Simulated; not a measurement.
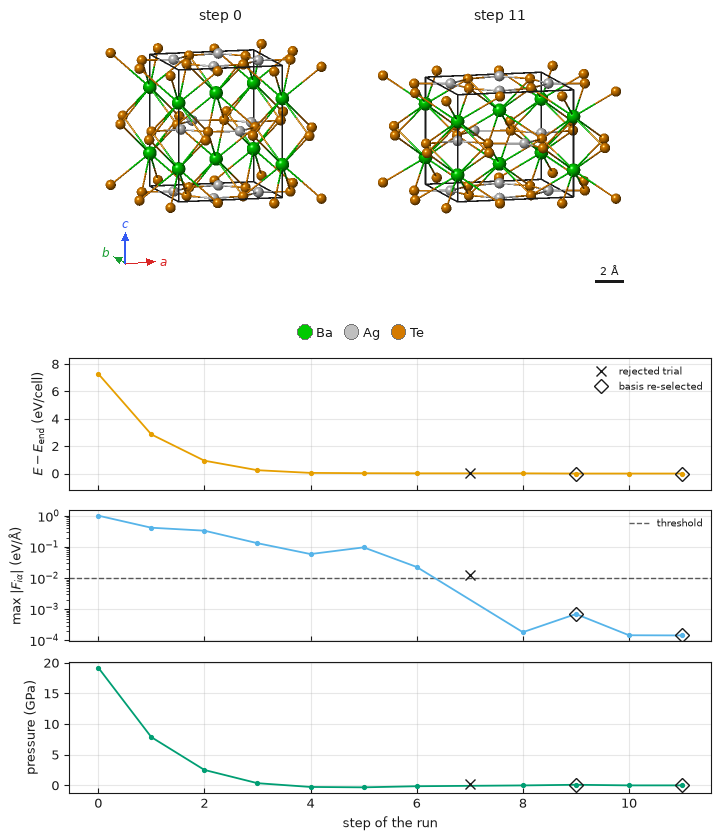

First and last geometry of a relaxation of crystalline BaAg₂Te₂ (built on the CaBe2N2-140 type type), with the history of the run. A ball-and-stick model of the conventional cell (2 times the calculation's cell), seen slightly off an axis. Lengths and directions refer to the drawn axes.

Computed with DFT, PBEsol, plane waves, PAW.

The input:
```yaml
crystal:
  lattice:
    - [-3.98083291, 3.98083291, 4.93552037]
    - [3.98083291, -3.98083291, 4.93552037]
    - [3.98083291, 3.98083291, -4.93552037]
  atoms:
    - { symbol: Ba, position: [0.25, 0.25, 0.0] }
    - { symbol: Ba, position: [0.75, 0.75, 0.0] }
    - { symbol: Ag, position: [0.62633988, 0.12633987, 0.75267975] }
    - { symbol: Ag, position: [0.12633987, 0.37366012, 0.5] }
    - { symbol: Ag, position: [0.37366012, 0.87366012, 0.24732025] }
    - { symbol: Ag, position: [0.87366012, 0.62633988, 0.5] }
    - { symbol: Te, position: [0.6693416, 0.8306584, 0.5] }
    - { symbol: Te, position: [0.1693416, 0.6693416, 0.8386832] }
    - { symbol: Te, position: [0.8306584, 0.3306584, 0.1613168] }
    - { symbol: Te, position: [0.3306584, 0.1693416, 0.5] }
kpoints:
  mp_grid: { grid: [4, 4, 4] }
hamiltonian:
  xc: pbesol
scf:
  occupations: { method: fermi_dirac, width: 0.03 }
relax:
  f_tol: 0.01
  cell: {}
  max_steps: 120
output:
  write_density: true
  write_potential: true
  elf: true
  volumetric_format: npy
```

Launched with:
```bash
dft run input.yaml --threads 4 --pin off --max-ram 4608MiB --backend cpu --events-out ev --progress --plain --runs-dir out
```

Q: What do the curves and the structures tell?

A: It converged. The largest moves relative to the cell, 0.23 Å, are those of Ag3, Ag4, Ag5 and Ag6. Ag6 goes along [−1 1 0]. Largest moves by element: Ag 0.23 Å, Te 0.20 Å. Ba stays in place. The volume changes by +1.4 %, with a = b 7.962 → 8.897 Å (+11.8 %), c 9.871 → 8.016 Å (−18.8 %). Near-neighbour distances that change, for instance: Ag3–Te10 2.379 → 2.696 Å, Ag3–Te9 2.301 → 2.602 Å, Ag3–Ag5 2.845 → 2.726 Å, Ba1–Te10 3.852 → 3.819 Å. Bond angles that change, for instance: Te8–Ag6–Te9 106.5° → 119.3°, Te7–Ag6–Te8 126.7° → 120.4°. The space group stays I4/mcm (No. 140). After 8 accepted moves (11 points after the start) the energy has fallen by 7.290 eV per cell of the calculation. The largest force component goes from 1 to 0.00014 eV/Å. Pressure: 19.23 GPa at the start and 0.01 GPa at the end. The line search rejected the trial step at point 7 of the run, counted from 0. At 2 points the geometry stayed and the basis and grid were re-selected for the new cell (energy shift of 14.5 meV per cell of the calculation at most each time).

Time and hardware: the PBEsol relaxation behind this (10 atoms in its input) took 1.9 min of wall time on 4 threads of Arm Neoverse V1, with a peak memory of 1.2 GiB. The host was shared with other jobs. The program was a development build.
